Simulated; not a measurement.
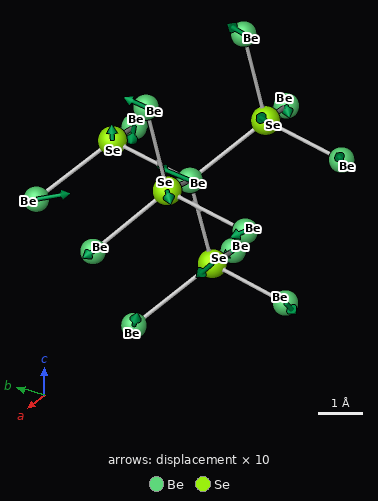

A relaxation of a defect cell of composition Be31Se32 (cell charge −2). The starting structure is drawn; green arrows show the displacements, magnified 10 times.

The picture is a ball-and-stick view of the atoms within 4.2 Å of the atom that moves most (axes of the cell of the calculation), seen from a free direction.

Method: DFT, PBEsol, PAW, plane waves. (plane-wave cutoff 420 eV; k-point mesh 1 × 1 × 1; mesh shifted by (0.25, 0.25, 0.25); no spin polarisation; atoms relaxed in a fixed cell; force threshold 0.03 eV/Å; at most 80 steps)

### Which element moves most?

Beryllium: up to 0.10 Å, against 0.07 Å for selenium.

### What happened in the run?

Over 3 geometry steps the energy falls by 0.674 eV per cell of the calculation. The largest force component goes from 0.79 to 0.018 eV/Å. A Be atom moves most: 0.10 Å roughly along [1 1 1]. Largest moves by element: Be 0.10 Å, Se 0.07 Å. The cell stays as it was. Among the contacts that change: Be–Se 2.248 → 2.159 Å, Be–Se 2.171 → 2.246 Å, Be–Se 2.292 → 2.221 Å, Be–Se 2.194 → 2.248 Å. Bond angles that change, for instance: Be–Se–Be 107.8° → 111.0°, Se–Be–Se 111.1° → 108.2°, Be–Se–Be 111.9° → 109.1°. The run took 3.1 s on 1 × NVIDIA GB200 with 8 threads of Arm Neoverse-V2, peak memory 1.9 GiB.

Limits of the set-up: the cell is charged, on a uniform background, and energies carry no finite-size correction.
